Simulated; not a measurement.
This input was run:

```
crystal:
  lattice:
    - [3.6302959563, -0.0190590538, 0.0]
    - [-1.8316536029, 3.1534580483, 0.0]
    - [0.0, 0.0, 5.8783581538]
  atoms:
    - { symbol: Hf, position: [0.0, 0.0, 0.0] }
    - { symbol: S, position: [0.3320751821, 0.6666443128, 0.2446295113] }
    - { symbol: S, position: [0.6679248179, 0.3333556872, 0.7553704887] }
kpoints:
  mp_grid: { grid: [12, 12, 4] }
  band_path:
    path:
      - [0.0, 0.0, 0.0]
      - [0.5, 0.0, 0.0]
      - [0.3333333333, 0.3333333333, 0.0]
      - [0.0, 0.0, 0.5]
      - [0.5, 0.0, 0.5]
      - [0.3333333333, 0.3333333333, 0.5]
      - [0.0, 0.0833333333, 0.0]
      - [0.0, 0.25, 0.25]
    npoints: 1
hamiltonian:
  xc: r2scan
scf:
  occupations: { method: fixed }
  n_extra_bands: 4
output:
  forces: true
  stress: true
  eigenvalues: true
```

What does the calculation give for the electronic structure?

There is a gap; over the k points computed it is 1.33 eV (indirect; the smallest direct gap is 2.21 eV). Within the window shown, the tallest peak of the filled states lies 2.7 eV under the valence-band top, at about 5.2 states per eV and cell.

Spin-orbit coupling is left out, which matters for Hf.

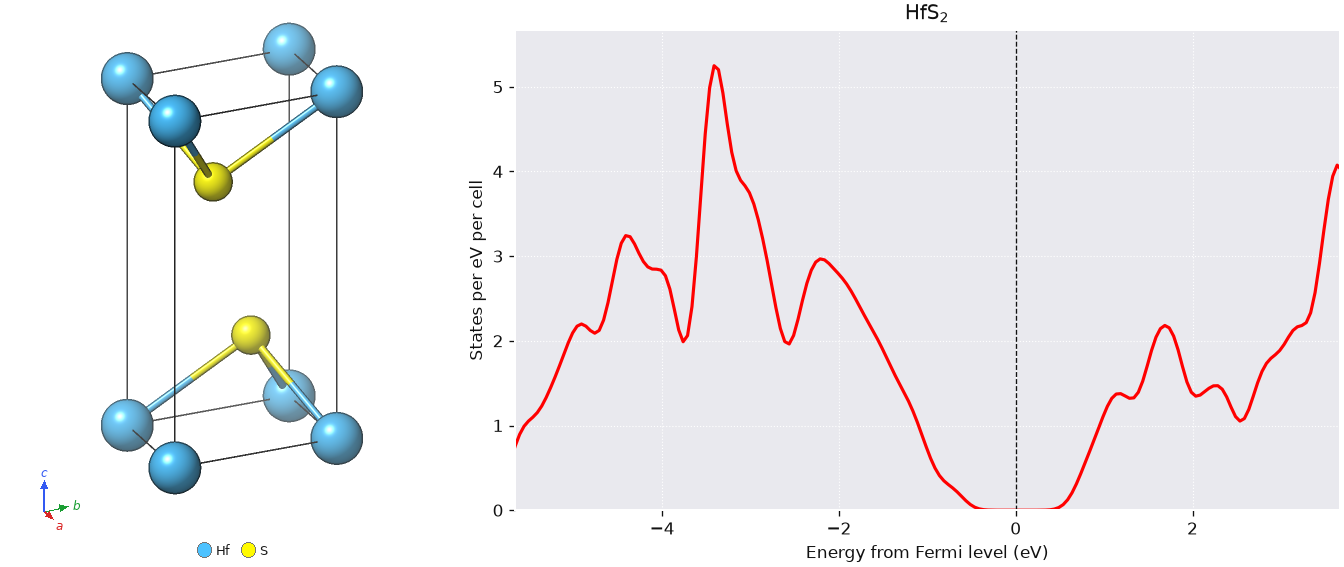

Density of states, beside the structure. Energies are counted from the Fermi level, put mid-gap where there is a gap. The curve is built from the levels of the k mesh with Gaussians 0.3 eV wide, which also blur the band edges.

Timing: the r2SCAN single point behind this (3 atoms in its input) took 18 s of wall time on 4 threads (processor not recorded). The program was a development build.
